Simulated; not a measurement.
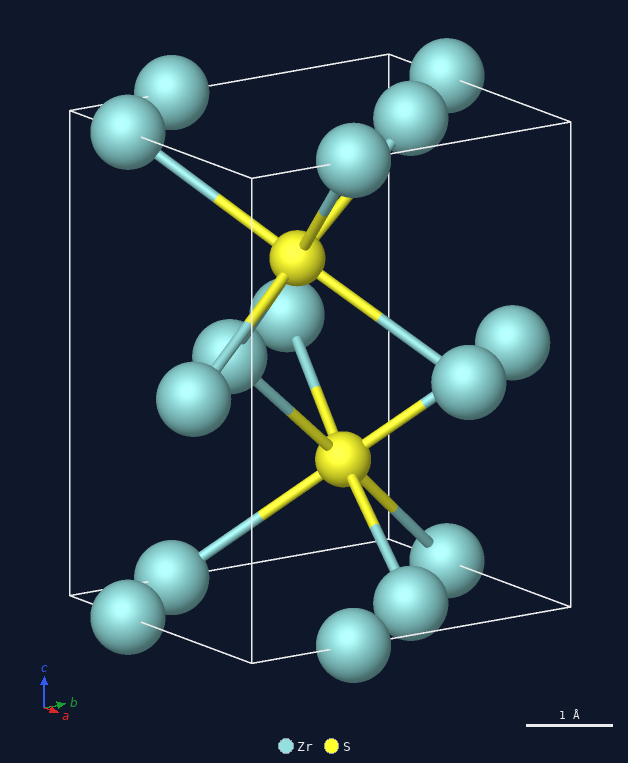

This ball-and-stick model is shown slightly off an axis. One conventional unit cell is framed, with atoms on its boundary repeated.

Zr₃S, space group P6_322 (No. 182), a = 5.93 Å, b = 5.93 Å, c = 5.73 Å, α = 90.00°, β = 90.00°, γ = 120.00°.

Setup: DFT PBE, scalar-relativistic, plane waves, PAW; a basis cut at 420 eV, Brillouin-zone sampling on a 6×6×6 mesh, Fermi-Dirac smearing of 0.15 eV, no spin polarisation.

Metal or not?

Answer. No gap: in this calculation bands cross the Fermi level.

State the hydrostatic pressure.

Answer. The computed pressure is 0.0 GPa, close to zero.

The cell started as a structure type filled with these elements by a generator (whether the compound takes this form wasn't checked). Earlier steps of the study, as a rule a relaxation of our own, may have changed the cell and positions, so they can lie some per cent off the listed ones. A calculation with the program used it as input.

Run time: the run behind this (8 atoms in its input, 3 SCF iterations) took 8.3 s of wall time on 4 threads of AMD EPYC 7R43 (Zen 3), with a peak memory of 0.63 GiB. The host was shared with other jobs. The program was a development build.
